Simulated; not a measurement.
System: MnSi.

```yaml
crystal:
  lattice:
    - [4.40000, 0.00000, 0.00000]
    - [0.00000, 4.40000, 0.00000]
    - [0.00000, 0.00000, 4.40000]
  atoms:
    - { symbol: Mn, position: [0.13793, 0.13793, 0.13793] }
    - { symbol: Mn, position: [0.63793, 0.36207, 0.86207] }
    - { symbol: Mn, position: [0.86207, 0.63793, 0.36207] }
    - { symbol: Mn, position: [0.36207, 0.86207, 0.63793] }
    - { symbol: Si, position: [0.84566, 0.84566, 0.84566] }
    - { symbol: Si, position: [0.34566, 0.65434, 0.15434] }
    - { symbol: Si, position: [0.15434, 0.34566, 0.65434] }
    - { symbol: Si, position: [0.65434, 0.15434, 0.34566] }
```

Space group P2₁3; computed pressure about 4 GPa in this cell; spin-polarised.

Method: DFT LDA, scalar-relativistic, plane waves, PAW.

Question: What will maps of the valence pseudo-density, electron localisation function and spin density show?

Answer: Mn–Si (2.32 Å): the density is about 0.48 e/Å³ at the midpoint; the ELF peaks at about 0.65 in the valence shell of Si, 0.9 Å from its nucleus, and is about 0.45 at the midpoint.
Mn–Si (2.45 Å): ρ is about 0.4 e/Å³ halfway; the ELF peaks at about 0.70 in the valence shell of Si, 0.9 Å from its nucleus, and is about 0.45 at the midpoint.
The largest spin moments sit on Mn: +0.5 μB (×4) in one cell of 8 atoms: parallel main moments (a ferromagnetic arrangement) in this solution. The cell of the calculation (8 atoms) carries 1.9 μB of net spin moment.

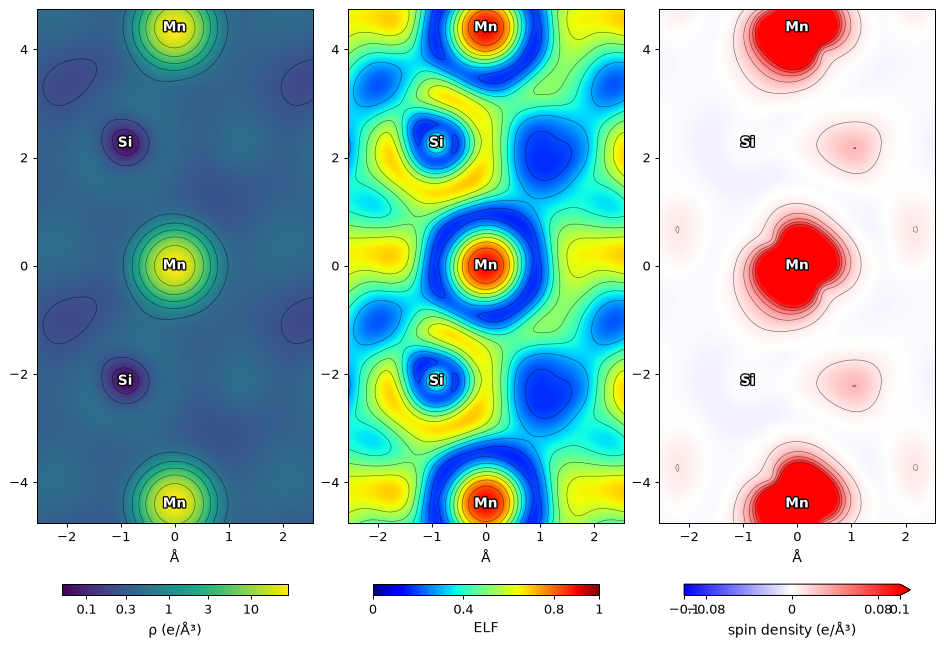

Computed valence pseudo-density, electron localisation function and spin density on the (100) plane of the conventional cell, in this order. Atoms just off the plane (Si, 0.9 Å away) can leave unmarked features too.

Core electrons are frozen (PAW), and the valence fields are smoothed inside the atomic spheres.

Run time: the LDA relaxation behind this (8 atoms in its input) took 76 s on 4 threads of Arm Neoverse N1, with a peak memory of 0.65 GiB. The command was `dft run input.yaml --threads 4 --pin off --max-ram 10240MiB --backend cpu --events-out ev --progress --plain --runs-dir out`. The host was shared, and the program was a development build.
